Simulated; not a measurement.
Run report: GdAg, geometry relaxation (part 2 of 3)

GdAg (slab, 8 atoms in the cell); DFT PBE, scalar-relativistic, plane waves, PAW, spin-polarised; cutoff 420 eV, 9×7×1 k-mesh, Gaussian smearing of 0.1 eV, collinear spins. It belongs to a series of runs on one base structure; here: (1 1 0) slab, atoms relaxed.

Geometry of the input (Å; fractional positions):
```
3.6859  0.0000  0.0000
0.0000  5.2127  0.0000
0.0000  0.0000  22.8190
Gd 0.0000  0.5000  0.3287
Ag 0.5000  0.0000  0.3287
Gd 0.0000  0.0000  0.4429
Ag 0.5000  0.5000  0.4429
Gd 0.0000  0.5000  0.5571
Ag 0.5000  0.0000  0.5571
Gd 0.0000  0.0000  0.6713
Ag 0.5000  0.5000  0.6713
```

Log, continued
```
relax step   4: F+E_penalty+E_count = -67691.54342650 eV  Δ(F+E_penalty+E_count) = -5.558e-3 eV  max|allowed force component| = 1.400e-2 eV/Å  Δτ_max = 0.0687 Å  (11 SCF iters, dr2 threshold 8.75e-7 eV, accepted)
iter 1 solved again at ethr=3.45e-10 eV; its pass at ethr=3.10e-3 eV (dr2=5.11e-7 eV) is discarded
SCF iter   1: F=—  HF=-67691.543427 eV  |F-HF|=—  |Δ(HF+E_count)|=         —  Δρ=1.04e-5 (↑4.03e-6 ↓1.04e-5)  dr2=5.12e-7  dr2_m=1.24e-7  M=28.716 μB ∫|m|=28.760 μB  β_m=1.20  ethr=3.45e-10  p=0.000 e·Å  D=8.46e-9 V/Å  ΔV_dip=-0.00 eV  dr2_dipole=6.83e-13  V_vac-E_F(+/−)=3.14/3.14 eV  ⟨swp⟩=1.0  Hψ=10320  notcnv=0
efield: sawtooth ramp at fractional position 0.9800 (handed on by an earlier solve), width 0.0400; the density the first Hamiltonian is built on has a dipole p = 0.000 e·Å; the dipole correction subtracts the counter field D = 8.46e-9 V/Å, which shifts the + side's vacuum level by -0.00 eV against the − side's; the planar-averaged density in the ramp window peaks in size at 2.7e-6 e/Å³
preconditioner: auto → LDOS  [metal: Δε(μ)=0.018 eV  Ē_g=9.741 eV  σ=0.100 eV  W_gap=0.10  n_scr=96 (ndim 8)  ℏωp=18.4 eV  f_vac=0.502  D(μ)=11.18/eV (n_scr^D=70)]
spin=Collinear: LDOS preconditioning applied to the charge; magnetization (m = ρ↑ − ρ↓) channel mixes plain (no charge-response kernel on spin).
SCF iter   2: F=-67691.543427 eV  HF=-67691.543427 eV  |F-HF|=1.41e-9  |Δ(HF+E_count)|=   3.88e-8  Δρ=4.64e-6 (↑4.64e-6 ↓2.09e-6)  dr2=9.95e-8  dr2_m=3.24e-8  M=28.715 μB ∫|m|=28.760 μB  ethr=6.76e-11  p=0.000 e·Å  D=8.03e-9 V/Å  ΔV_dip=-0.00 eV  dr2_dipole=1.05e-13  V_vac-E_F(+/−)=3.14/3.14 eV  ⟨swp⟩=9.1  Hψ=28512  notcnv=0
SCF 5 converged in 2 iterations: F = -67691.543427 eV  dr2 = 9.95e-8
relax step   5: F+E_penalty+E_count = -67691.54342692 eV  Δ(F+E_penalty+E_count) = -4.169e-7 eV  max|allowed force component| = 1.399e-2 eV/Å  Δτ_max = 0.0000 Å  (2 SCF iters, accepted)
```

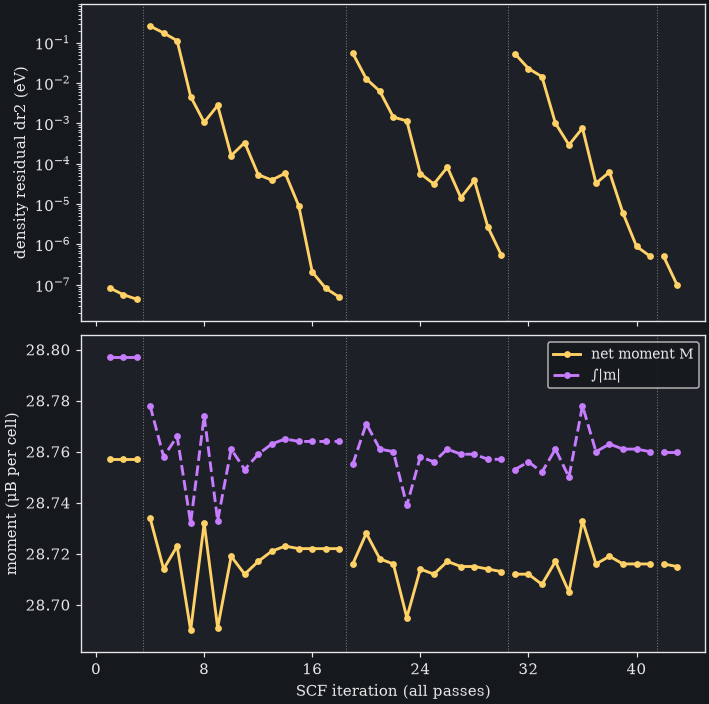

*Convergence of the self-consistent field: density residual dr2 and magnetic moment against the SCF iteration. The dotted lines part the SCF passes of the relaxation: geometry steps, rejected trials and re-solves on a re-selected basis.*

The 5 passes take 2 to 15 iterations each, 43 in all. The net moment stays at 28.7 μB per cell.

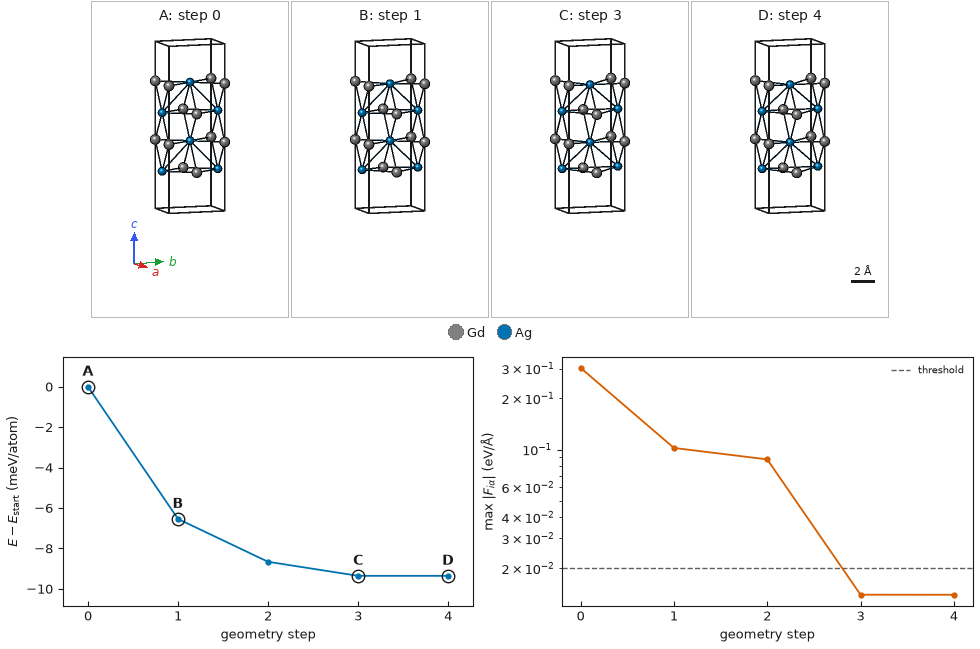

*Frames of the relaxation (ball-and-stick view of the cell of the calculation, with the vacuum cut short, seen slightly off an axis) above the curves, on which the letters mark them (the first geometry is step 0 here and step 1 in the log).*

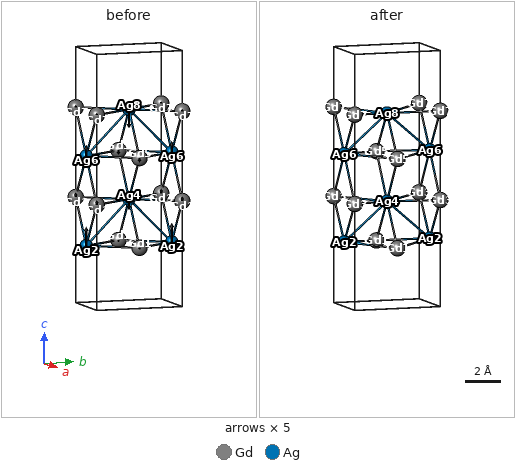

*Before (left) and after (right) the relaxation, at one scale (ball-and-stick view of the cell of the calculation, with the vacuum cut short, seen slightly off an axis). The black arrows give the displacements, magnified 5 times.*

The energy falls by 9.4 meV per atom in 4 geometry steps. The largest force component goes from 0.3 to 0.014 eV/Å. The largest moves, 0.22 Å, are those of Ag2 and Ag8. By element the largest moves are Ag 0.22 Å, Gd 0.05 Å. The cell doesn't change. Among the contacts that change: Ag2–Ag4 3.686 → 3.445 Å, Ag2–Gd3 3.192 → 3.056 Å, Ag6–Gd7 3.192 → 3.105 Å, Ag4–Gd5 3.192 → 3.256 Å. Among the angles that change: Ag2–Gd1–Ag2 180.0° → 171.1°, Ag2–Gd1–Ag4 70.5° → 66.2°, Ag2–Gd1–Ag4 109.5° → 106.2°. (Atoms are counted from 1 in the order of the input.)

```
WARN: The output density's exchange-correlation potential varies sharply where the density is thin. Do not read a vacuum level from v_tot or v_xc, or from such a field of the output density. On a cell that repeats whose density bears no net charge and no dipole along the vacuum's axis use v_es (v_loc + v_h of the components); under efield.dipole_correction with no amplitude use v_es + v_field, which holds any external_charges[].barrier, or the levels of the report's work_function block, which leave it out; under a non-zero efield.amplitude the vacuum is tilted and has no level; on a cell that repeats and bears such a dipole with no correction it is tilted too, and efield.dipole_correction with no amplitude gives each side of its ramp a level where efield: is served; in a cell that repeats whose density bears a net charge (total_charge, or a fill off its count) it is curved and has none; of a slab under crystal.periodic whose density bears no net charge use v_es, which has a level on each side, short of where the two are joined; of another it falls or rises all the way out and has none; of a slab beside external_charges read slab_vacuum_level instead, which it has where they leave it neutral. The grid or the basis barely resolves most such structure, and the values can differ between equally converged runs; as a rule a tighter scf.convergence.dr2_threshold does not remove it. Where the density itself ripples (under the LDA too) a higher basis.ecutwfc lessens it. The files hold the spikes' plane waves up to the density's cutoff. Files: v_tot_of_output_density and the like, and their columns of v_z.tsv (output.write_potential); v_xc_of_output_density and the like, and their columns of v_comp_z.tsv (output.write_potential_components). Measured: with its Gaussian average of σ = 0.25 Å subtracted twice, the exchange-correlation potential is over 0.1 eV at 14318 of the grid points where the equally averaged density (valence and model cores) is under 1e-3 e/Å³, and 3.52 eV at the most among them, at an averaged density of 2.7e-7 e/Å³. The input density's (outcome.potential() and, of a run that writes arrays, v_tot and v_xc) is over 0.1 eV, so measured, at 744 points of its own thin density, 1.34 eV at the most. See output.write_potential in the manual, Limitations
SCF converged after 2 iterations
Stability not checked: this state was not tested for a lower state beside it, because the mixer in use, unlike msr1, does not test its closes by its own steps (another_mixer; see scf.mixing.algorithm and scf.lower_state_search)
Magnetization: 28.7154 μB (88.3577 up, 59.6423 down)
Absolute magnetization: 28.7663 μB (∫|ρ↑−ρ↓|, with the PAW one-centre terms)
Spin contamination: 0.0724 ħ² per cell (⟨S²⟩ above its minimum at these occupations)
Per-site moments (μB) at R_I (Å): [(6.963397671894565, 1.2809312039823282), (0.005068322285277631, 1.260666773604133), (6.944789695025532, 1.260666773604133), (0.01181657656135052, 1.2809312039823282), (6.944789693772938, 1.2606666864171612), (0.011816579154933523, 1.2809312358532754), (6.9633976231551, 1.2809312358532754), (0.005068316316666643, 1.2606666864171612)]
Free energy (F): -67691.543427 eV
Harris-Foulkes:  -67691.543427 eV  (|F-HF|=1.41e-9)
Internal energy: -67691.487544 eV  (E = F + TS)
E sigma→0 (E₀):  -67691.515485 eV
Entropy (-TS):   -0.055883 eV (-6.985 meV/atom)
Fermi energy:    4.876800 eV
Dipole field:    D = -0.000000 V/Å  (p = -0.000001 e·Å, saw-weighted, corrected)
Work function:   Φ+ = 3.1398 eV   Φ− = 3.1398 eV
Levels:          The Fermi level and band energies are counted from a zero that moves with the ramp; work functions are not
--- Per-component energies (eV) ---
  E_band       = -2589.116334
  E_kinetic    = 3701.398927
  E_local      = -142406.093286  (includes V_loc(G=0)·N_el)
  E_nonlocal   = 1491.788859
  E_hartree    = 69317.392437
  E_xc         = -1665.209544
  E_vxc        = -1941.536214  (∫ρ·V_xc dr)
  E_paw        = -41411.638600  (= ΣΔE_a)
  E_vpaw       = -2069.410058  (= ΣTr[D̂ρ^β])
  E_aug_tail   = 0.001239  (compensation charges beyond the density's cutoff)
  E_efield     = 0.000000  (sawtooth field / dipole correction)
  E_vefield    = 0.000000  (∫n·V_field dr)
  E_ewald      = 43280.872424
  E_smearing   = -0.055883  (= −TS)
  E_closure    = -0.000000  (closes the sum)
  Σ components = -67691.543427   (vs F -67691.543427, Δ=0.00e0)
--- Forces (eV/Å), atoms counted from 1 ---
  atom   1  Gd     0.00000000     0.00000000     0.00322953
  atom   2  Ag     0.00000000     0.00000000    -0.01398733
  atom   3  Gd     0.00000000     0.00000000     0.00445341
  atom   4  Ag     0.00000000     0.00000000    -0.00074719
  atom   5  Gd     0.00000000     0.00000000    -0.00445401
  atom   6  Ag     0.00000000     0.00000000     0.00074740
  atom   7  Gd     0.00000000     0.00000000    -0.00322973
  atom   8  Ag     0.00000000     0.00000000     0.01398811
  max |Σ_I F_I| component: 2.03e-7 eV/Å
--- Band table (eV; the first three rows and the last of 40) ---
  k-point 0 ↑: bands = ["-87.5420", "-87.5419", "-87.5096", "-87.5096", "-50.9970", "-50.9961", "-50.9913", "-50.9906", "-50.9882", "-50.9880", "-50.9731", "-50.9731", "-50.9651", "-50.9651", "-50.9539", "-50.9539", "-40.7683", "-40.7683", "-40.5020", "-40.4816", "-18.3224", "-18.3207", "-18.2121", "-18.2045", "-18.0413", "-18.0413", "-18.0259", "-18.0115", "-17.8738", "-17.8466", "-17.8000", "-17.7659", "-1.0770", "-0.5014", "-0.4601", "-0.4201", "-0.4166", "-0.3955", "-0.3697", "-0.3091", "-0.2432", "-0.2391", "-0.1431", "-0.1281", "-0.1088", "-0.0932", "-0.0261", "-0.0069", "0.0027", "0.0113", "0.0275", "0.0360", "0.0365", "0.0369", "0.0520", "0.0618", "0.0639", "0.0641", "0.0797", "0.0821", "0.1029", "0.1042", "0.1349", "0.1427", "0.1455", "0.1481", "0.1484", "0.1819", "0.1971", "0.2094", "0.2112", "0.2345", "0.2483", "0.2681", "0.2881", "0.3238", "0.3383", "0.4391", "0.4438", "0.5178", "0.5673", "0.6097", "1.5867", "2.3980", "4.3781", "4.3872", "4.8955", "5.0299", "5.0307", "5.0961", "5.2886", "5.4615", "5.7334", "5.8111", "6.0980", "6.9507", "6.9600", "7.1997", "7.3860", "7.6058", "7.6197", "7.9383", "7.9390", "8.1214", "8.2688", "8.2712", "8.3099", "8.7965"]
  k-point 1 ↑: bands = ["-87.5420", "-87.5419", "-87.5096", "-87.5096", "-50.9970", "-50.9962", "-50.9912", "-50.9906", "-50.9882", "-50.9880", "-50.9731", "-50.9731", "-50.9651", "-50.9651", "-50.9539", "-50.9539", "-40.7682", "-40.7682", "-40.5010", "-40.4826", "-18.3238", "-18.3214", "-18.2133", "-18.2123", "-18.0415", "-18.0415", "-18.0241", "-18.0202", "-17.8654", "-17.8463", "-17.7987", "-17.7680", "-0.9222", "-0.4740", "-0.4435", "-0.3998", "-0.3603", "-0.3560", "-0.3080", "-0.2890", "-0.2802", "-0.1748", "-0.1389", "-0.1298", "-0.1172", "-0.1116", "-0.0422", "-0.0125", "0.0083", "0.0098", "0.0104", "0.0132", "0.0314", "0.0321", "0.0494", "0.0623", "0.0638", "0.0706", "0.0849", "0.0881", "0.1034", "0.1167", "0.1276", "0.1479", "0.1486", "0.1566", "0.1741", "0.1857", "0.2070", "0.2226", "0.2301", "0.2646", "0.2802", "0.3147", "0.3357", "0.3390", "0.3653", "0.4165", "0.4664", "0.5218", "0.5631", "0.5784", "1.6993", "2.4449", "3.9049", "3.9189", "4.7360", "4.9986", "5.0388", "5.1441", "5.2991", "5.5049", "5.6988", "5.7769", "6.0676", "6.8229", "6.9566", "6.9981", "7.1954", "7.5068", "7.6371", "7.7588", "7.9298", "8.0598", "8.1324", "8.3642", "8.5799", "8.6118"]
  k-point 2 ↑: bands = ["-87.5420", "-87.5419", "-87.5096", "-87.5096", "-50.9969", "-50.9964", "-50.9911", "-50.9906", "-50.9881", "-50.9881", "-50.9732", "-50.9732", "-50.9651", "-50.9651", "-50.9539", "-50.9539", "-40.7680", "-40.7680", "-40.4981", "-40.4854", "-18.3288", "-18.3208", "-18.2287", "-18.2165", "-18.0420", "-18.0419", "-18.0333", "-18.0246", "-17.8509", "-17.8442", "-17.7950", "-17.7736", "-0.5064", "-0.4154", "-0.4134", "-0.3700", "-0.3212", "-0.3090", "-0.2536", "-0.2278", "-0.1372", "-0.1357", "-0.1316", "-0.1285", "-0.1198", "-0.0928", "-0.0606", "-0.0529", "-0.0364", "-0.0026", "0.0018", "0.0029", "0.0049", "0.0211", "0.0457", "0.0628", "0.0780", "0.0838", "0.0856", "0.1076", "0.1198", "0.1257", "0.1466", "0.1527", "0.1620", "0.1940", "0.2395", "0.2403", "0.2505", "0.2839", "0.3083", "0.3184", "0.3509", "0.3623", "0.3648", "0.3816", "0.3999", "0.4534", "0.4658", "0.5352", "0.5465", "0.6333", "2.0367", "2.2648", "3.0299", "3.4239", "4.2290", "4.8465", "4.9316", "5.0340", "5.2749", "5.4088", "5.7437", "5.7812", "6.1051", "6.5455", "6.6347", "6.6923", "6.7981", "7.0878", "7.2135", "7.3198", "8.0457", "8.0797", "8.1810", "8.5162", "8.6204", "8.6926"]
```

Timing: the PBE relaxation behind this (8 atoms in its input) needed 7.6 min of wall time on 4 threads of Arm Neoverse V1, with a peak memory of 2.1 GiB. The command was `dft run input.yaml --threads 4 --pin off --max-ram 10240MiB --backend cpu --events-out ev --progress --plain --runs-dir out`. The host was shared, and the program was a development build.
